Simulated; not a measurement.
# SiO2 (P4_2/mnm):O_i (4-fold void), thermodynamic levels from a 96-atom cell

Aim: at which Fermi levels does O_i (4-fold void) in SiO2 (P4_2/mnm) change its charge? The model is a cell of 96 host atoms with 1 O put in.

Method: place-levels on r2SCAN runs: charge-transition levels and formation energies with image-charge correction and potential alignment at the atomic sites; PAW set soft_1.

## Step 1: The starting structure

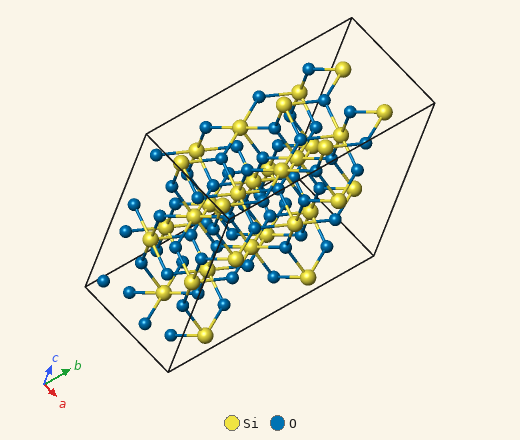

The cell as given, slightly off an axis (silicon yellow, oxygen blue). Bonds to atoms that aren't drawn are left out.

The cell holds 97 atoms: 32 Si and 65 O. Its edges and angles: a = 9.926 Å, b = 9.926 Å, c = 11.836 Å, α = 53.4°, β = 53.4°, γ = 73.2°. It derives from SiO2 (space group P4_2/mnm). Nearest the centre at fractional (0.688, 0.438, 0.562): O97 at 0.00 Å, O68 at 1.66 Å, O89 at 1.66 Å, O83 at 1.66 Å, O70 at 1.66 Å, Si62 at 2.20 Å, Si85 at 2.20 Å, Si52 at 2.20 Å.

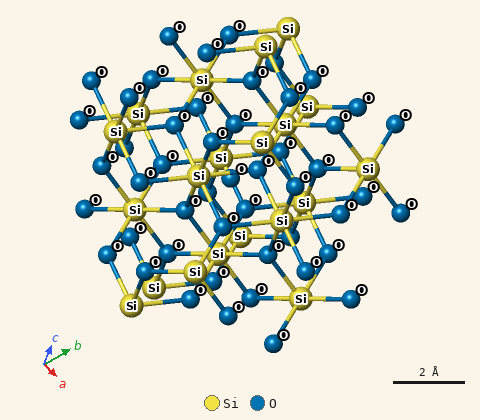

The atoms within 5 Å of the centre.

The host's dielectric constants go in as inputs: (3.41, 3.41, 3.58) for the electrons alone, (11.60, 11.60, 9.01) with the ions, computed on the host (DFPT, PBEsol, on the r2SCAN cell), and a cell off the functional's own equilibrium shifts the ionic part.

The cell's shortest repeat is 9.9 Å.

## Step 2: Charge states

A transition level is the Fermi level at which two charge states cost the same, so each charge needs its own total energy, at its own relaxed structure.

Random displacements of about 0.05 Å break the site symmetry at the start, so that the relaxation can reach a distorted minimum if there is one. Forces are taken at one point at (¼, ¼, ¼). The cell holds 2 electrons more than the neutral one, with a uniform background that keeps it neutral on the whole.

The sampling was tested on the host first: at the k-points planned (1x1x1 shifted 0.25 0.25 0.25) its energy lies 0.004 eV an atom from the dense-mesh value, under the bound of 0.02 eV set for this test; that bounds the host's error, not the defect's.

One state's input; the others differ in charge, spin, start and seed, and in occupations where the table says so.

The input, qm2.relax/input.yaml:

```yaml
crystal:
  lattice:
    - [0.0, 8.36959071, 5.3368095]
    - [8.36959071, 0.0, 5.3368095]
    - [8.36959071, 8.36959071, 0.0]
  atoms:
    - { symbol: Si, position: [0.0, 0.0, 0.0] }
    - { symbol: Si, position: [0.25, 0.25, 0.25] }
[... 13 atom lines left out ...]
    - { symbol: Si, position: [0.375, 0.375, 0.875] }
[... 7 atom lines left out ...]
    - { symbol: O, position: [0.47194833, 0.27805167, 0.625] }
[... 6 atom lines left out ...]
    - { symbol: O, position: [0.0, 0.5, 0.34694833] }
[... 5 atom lines left out ...]
    - { symbol: Si, position: [0.0, 0.5, 0.5] }
[... 14 atom lines left out ...]
    - { symbol: Si, position: [0.875, 0.375, 0.375] }
[... 1 atom line left out ...]
    - { symbol: O, position: [0.75, 0.25, 0.40305167] }
[... 7 atom lines left out ...]
    - { symbol: Si, position: [0.75, 0.25, 0.75] }
    - { symbol: Si, position: [0.625, 0.125, 0.625] }
[... 4 atom lines left out ...]
    - { symbol: O, position: [0.75, 0.25, 0.59694833] }
    - { symbol: O, position: [0.52805167, 0.22194833, 0.875] }
    - { symbol: O, position: [0.77805167, 0.47194833, 0.625] }
[... 1 atom line left out ...]
    - { symbol: O, position: [0.97194833, 0.27805167, 0.625] }
[... 1 atom line left out ...]
    - { symbol: Si, position: [0.75, 0.75, 0.25] }
[... 3 atom lines left out ...]
    - { symbol: O, position: [0.75, 0.75, 0.40305167] }
[... 4 atom lines left out ...]
    - { symbol: O, position: [0.72194833, 0.52805167, 0.375] }
[... 1 atom line left out ...]
    - { symbol: Si, position: [0.5, 0.5, 0.5] }
[... 1 atom line left out ...]
    - { symbol: Si, position: [0.625, 0.625, 0.625] }
[... 1 atom line left out ...]
    - { symbol: O, position: [0.5, 0.5, 0.65305167] }
[... 1 atom line left out ...]
    - { symbol: O, position: [0.5, 0.5, 0.84694833] }
[... 5 atom lines left out ...]
    - { symbol: O, position: [0.6875, 0.4375, 0.5625] }
  host:
    repeats: [2, 2, 2]
    atoms:
      - { symbol: Si, position: [0.0, 0.0, 0.0] }
      - { symbol: Si, position: [0.5, 0.5, 0.5] }
      # ... 10 more atoms of the perfect host
total_charge: -2
basis:
  ecutwfc: 500
  xc_grid: 2
hamiltonian:
  xc: r2scan
  pseudopotentials: { kind: paw, paw: { folder: soft_1 } }
kpoints:
  mp_grid: { grid: [1, 1, 1], shift: [0.25, 0.25, 0.25] }
scf:
  occupations: { method: fixed }
  max_iter: 80
output:
  forces: true
  charged_corrections:
    epsilon: [3.41, 3.41, 3.58]
    static_epsilon: [11.6, 11.6, 9.01]
    defect_position: [0.6875, 0.4375, 0.5625]
relax:
  f_tol: 0.02
  max_steps: 80
  random_displacement: { amplitude: 0.05, seed: 9888 }
checkpoint:
  write: "../qm2.relax.run"
  compress: false
  write_wavefunctions: true
  write_every: 100000
```

Run with:

```sh
dft run input.yaml --threads 4 --pin off --max-ram 15073MiB --backend cpu --events-out ev --progress --plain --runs-dir out
```

The relaxed structure is kept and the sampling changed to a 2×2×2 shifted mesh.

The run of this state that the levels use, under r2SCAN:

The input, qm2.point/input.yaml:

```yaml
crystal:
  checkpoint: "../qm2.relax.run"
  host: checkpoint
total_charge: -2
basis:
  ecutwfc: 500
  xc_grid: 2
hamiltonian:
  xc: r2scan
  pseudopotentials: { kind: paw, paw: { folder: soft_1 } }
kpoints:
  mp_grid: { grid: [2, 2, 2], shift: [0.5, 0.5, 0.5] }
scf:
  occupations: { method: fermi_dirac, width: 0.01 }
  max_iter: 80
output:
  forces: true
  eigenvalues: true
  charged_corrections:
    epsilon: [3.41, 3.41, 3.58]
    static_epsilon: [11.6, 11.6, 9.01]
    defect_position: [0.6875, 0.4375, 0.5625]
  eigenstates: { localisation: true }
  populations: true
checkpoint:
  read: "../qm2.relax.run"
  write: "../qm2.point.run"
  compress: false
  write_wavefunctions: false
  write_every: 100000
```

Relaxations under r2SCAN at one point at (¼, ¼, ¼); times on 4 threads of Arm Neoverse V2, shared host:

```csv
charge,moment (μB),occupations,outcome,steps,largest displacement against the far atoms (Å),time
−2,0,fixed,converged,9,1.03,3.3 min
−2,2,fixed,converged,12,0.90,8.4 min
−1,1,fixed,converged,11,0.91,7.6 min
0,0,fixed,converged,13,1.02,5.1 min
0,2,fixed,converged,13,0.93,8.9 min
+1,1,fixed,converged,15,1.06,12 min
```

Single points under r2SCAN at a 2×2×2 shifted mesh; times on 4 threads of Arm Neoverse V2, shared host:

```csv
charge,moment (μB),occupations,outcome,time
−2,0,fermi-dirac,converged,2 min
−2,2,fermi-dirac,converged,5 min
−1,1,fermi-dirac,converged,5 min
0,0,fermi-dirac,converged,2.2 min
0,2,fermi-dirac,converged,5.4 min
+1,1,fermi-dirac,converged,5.4 min
```

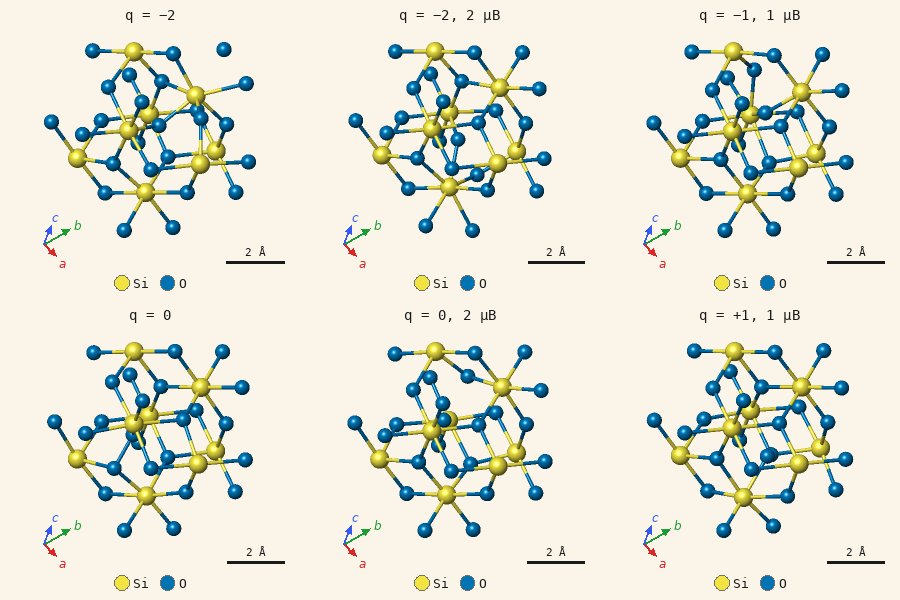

The structures near the centre after relaxation with r2SCAN, by charge. Bonds to atoms that aren't drawn are left out.

Distances (Å) from O97 to the nearest atoms after relaxation with r2SCAN:

```csv
charge,moment (μB),1.,2.,3.,4.,5.,6.
−2,0,Si 1.61,Si 1.66,O 2.05,O 2.08,O 2.13,O 2.28
−2,2,Si 1.66,Si 1.77,O 1.79,O 2.09,O 2.14,O 2.31
−1,1,Si 1.66,Si 1.77,O 1.79,O 2.09,O 2.14,O 2.31
0,0,O 1.36,Si 1.66,O 2.16,O 2.18,O 2.28,Si 2.40
0,2,Si 1.65,O 1.76,O 1.99,O 2.00,O 2.14,O 2.44
+1,1,O 1.34,Si 1.69,O 2.05,O 2.08,O 2.28,O 2.43
```

## Step 3: Levels against the band edges, r2SCAN

A charged cell interacts with its images and the background, and its potential has another zero than the host's. place-levels removes the first by a point-charge model, screened by the static dielectric constant since the ions have relaxed around the charge, and the second by comparing potentials at atoms far from the defect.

The host is a run of the defect-free crystal in the same cutoffs, grids and k-points, so that basis and sampling errors cancel in part in the differences. Its band edges come from a run of the primitive cell that searches the zone for them. The host is run in a cell of 48 atoms on a matching mesh. Chemical potentials are energies per atom of O (O2 molecule), run with the same functional and cutoff.

The input, levels.point.yaml:

```yaml
host:
  run: host.point.run
  levels_from: { run: edges.point.run }
states: [qm2.point.run, qm2_M2.point.run, qm1_M1.point.run, q0.point.run, q0_M2.point.run, qp1_M1.point.run]
geometry_from:
  qm2.point.run: qm2.relax.run
  qm2_M2.point.run: qm2_M2.relax.run
  qm1_M1.point.run: qm1_M1.relax.run
  q0.point.run: q0.relax.run
  q0_M2.point.run: q0_M2.relax.run
  qp1_M1.point.run: qp1_M1.relax.run
  host.point.run: host.relax.run
chemical_potentials:
  O:
    energy: -565.989614
    dataset: <sha256 of the dataset>
epsilon: [3.41, 3.41, 3.58]
static_epsilon: [11.6, 11.6, 9.01]
vertical:
  - { from: qm2.point.run, to: qm2.point_neutral.run }
  - { from: qm2_M2.point.run, to: qm2_M2.point_neutral.run }
  - { from: qm1_M1.point.run, to: qm1_M1.point_neutral.run }
  - { from: qp1_M1.point.run, to: qp1_M1.point_neutral.run }
```

Run with:

```sh
dft place-levels levels.point.yaml -- --threads 4 --pin off --max-ram 15073MiB
```

Numbers of over 12 decimals in the logs are rounded to 6 here.

Output:

```text
[... repeated set-up lines and file paths are left out, and long positions are rounded to six places ...]
(+1/0) 0.141 eV above the valence edge, 6.389 eV under the conduction edge
(0/-1) 3.345 eV above the valence edge, 3.185 eV under the conduction edge; not on the lower envelope
(-1/-2) 3.277 eV above the valence edge, 3.254 eV under the conduction edge; not on the lower envelope
(0/-2) 3.311 eV above the valence edge, 3.219 eV under the conduction edge: charges between them are lowest nowhere
formation energy of charge +1: +5.756 eV with the Fermi level at the valence edge
formation energy of charge 0: +5.897 eV with the Fermi level at the valence edge
formation energy of charge -1: +9.243 eV with the Fermi level at the valence edge
formation energy of charge -2: +12.520 eV with the Fermi level at the valence edge
vertical -2 to 0: no energy, since no alignment is typed
  the change from vertical[0].from (qm2.point.run) to vertical[0].to (qm2.point_neutral.run): by its potential at epsilon [3.41, 3.41, 3.58] it stands at 0.754 0.496 0.624, with an rms radius of about 2.6 Å (1.7 1.7 1.2 Å across the planes of the cell's [...]
vertical -2 to 0: no energy, since no alignment is typed
  the change from vertical[1].from (qm2_M2.point.run) to vertical[1].to (qm2_M2.point_neutral.run): by its spins about the atoms it stands at 0.730 0.518 0.377, with an rms radius of about 3.2 Å (1.8 1.8 1.9 Å across the planes of the cell's vectors); [...]
vertical -1 to 0: no energy, since no alignment is typed
  the change from vertical[2].from (qm1_M1.point.run) to vertical[2].to (qm1_M1.point_neutral.run): by its potential at epsilon [3.41, 3.41, 3.58] it stands at 0.501 0.499 0.647, with an rms radius of about 1.9 Å (1.6 0.0 0.9 Å across the planes of the cell's [...]
vertical +1 to 0: no energy, since no alignment is typed
  the change from vertical[3].from (qp1_M1.point.run) to vertical[3].to (qp1_M1.point_neutral.run): by its potential at epsilon [3.41, 3.41, 3.58] it stands at 0.796 0.472 0.418, with an rms radius of about 1.6 Å (1.1 0.9 0.8 Å across the planes of the cell's [...]
  edges by r2scan of host.levels_from (edges.point.run), its mesh sampled to repeats of 26.68 Å (the valence edge +0.102 eV and the conduction edge -0.333 eV from those of the host's own run), gap 6.530 eV; the host is sampled to repeats of 19.85 Å
  the defect's cells are sampled to repeats of 19.85 Å, like sampling
  charge +1: -57519.8168 eV with its correction of +0.313 eV, at epsilon [11.6, 11.6, 9.01], aligned at sites: +0.0982 eV, mean over 28 atomic sites at or beyond 4.96 Å from the defect at [0.6875, 0.4375, 0.5625], with +0.000000 for the charge's moments and [...]
  charge 0: +0.000 eV for its dipole among its images, +0.000 omitted
  charge -1: -57496.1799 eV with its correction of +0.046 eV, at epsilon [11.6, 11.6, 9.01], aligned at sites: +0.1691 eV, mean over 28 atomic sites at or beyond 4.96 Å from the defect at [0.6875, 0.4375, 0.5625], with +0.000000 for the charge's moments and [...]
  charge -2: -57482.8278 eV with its correction of +0.453 eV, at epsilon [11.6, 11.6, 9.01], aligned at sites: +0.2032 eV, mean over 28 atomic sites at or beyond 4.96 Å from the defect at [0.6875, 0.4375, 0.5625], with +0.000000 for the charge's moments and [...]
  charge 0: states[4] (q0_M2.point.run) stands 2.341 eV higher, with a moment of 2.00 μB against 0.00
  charge -2: states[1] (qm2_M2.point.run) stands 4.298 eV higher, with a moment of 2.00 μB against 0.00
  of states[5] (qp1_M1.point.run): its displacements don't fall off away from the defect: farther atoms stand 0.019 Å off the host's places. [...]
  of states[2] (qm1_M1.point.run): it parts from the run at its places by a charge that spreads by about 1.6 Å along one vector (1.4 Å or more is wide), by its potential at epsilon [3.41, 3.41, 3.58], taken for that of held ions (one typed too small widens [...]
  of states[0] (qm2.point.run): it parts from the run at its places by a charge that spreads by about 1.7 Å along one vector (1.4 Å or more is wide), by its potential at epsilon [3.41, 3.41, 3.58], taken for that of held ions (one typed too small widens it), [...]
  of states[4] (q0_M2.point.run): its displacements don't fall off away from the defect: farther atoms stand 0.018 Å off the host's places. [...]
  of states[1] (qm2_M2.point.run): it parts from the run at its places by a charge that spreads by about 1.9 Å along one vector (1.4 Å or more is wide), by the spins about the atoms, where the cell does not tell a trapped carrier from a band state. [...]
  of vertical[0].from (qm2.point.run): its displacements don't fall off away from the defect: farther atoms stand 0.027 Å off the host's places. [...]
  vertical[0].to (qm2.point_neutral.run): levels filled in part (TS 0.006 eV): its energy is of no whole electron's
  of vertical[0].to (qm2.point_neutral.run): its displacements don't fall off away from the defect: farther atoms stand 0.027 Å off the host's places. [...]
  of vertical[1].from (qm2_M2.point.run): its displacements don't fall off away from the defect: farther atoms stand 0.018 Å off the host's places. [...]
  of vertical[1].to (qm2_M2.point_neutral.run): its displacements don't fall off away from the defect: farther atoms stand 0.018 Å off the host's places. [...]
  of vertical[2].from (qm1_M1.point.run): its displacements don't fall off away from the defect: farther atoms stand 0.017 Å off the host's places. [...]
  of vertical[2].to (qm1_M1.point_neutral.run): its displacements don't fall off away from the defect: farther atoms stand 0.017 Å off the host's places. [...]
  of vertical[3].from (qp1_M1.point.run): its displacements don't fall off away from the defect: farther atoms stand 0.019 Å off the host's places. [...]
  of vertical[3].to (qp1_M1.point_neutral.run): its displacements don't fall off away from the defect: farther atoms stand 0.019 Å off the host's places. [...]
```

Wall time 0.73 s (4 threads of Arm Neoverse V2, shared host).

(Part 1 of 2 ends here.)

[Logs are printed without paths, hosts, clocks, repeated set-up lines and the standing remarks that a program may print on its own settings, such as how far it seeks lower states.]

[Hosts, paths, dates, database ids (printed as entryN), source tags and the programs' standing remarks are cut or masked in the printed files.]

[Where a table of states has a column of steps, it counts the stored structures, which are thinned; the runs took as many ionic steps or more.]

[A defect's name tells the site on which it was built; relaxed atoms can leave that site.]

[For some hosts the program warned that the k-mesh of the response run may be too coarse for force constants and the static dielectric constant; such warnings are not shown here.]
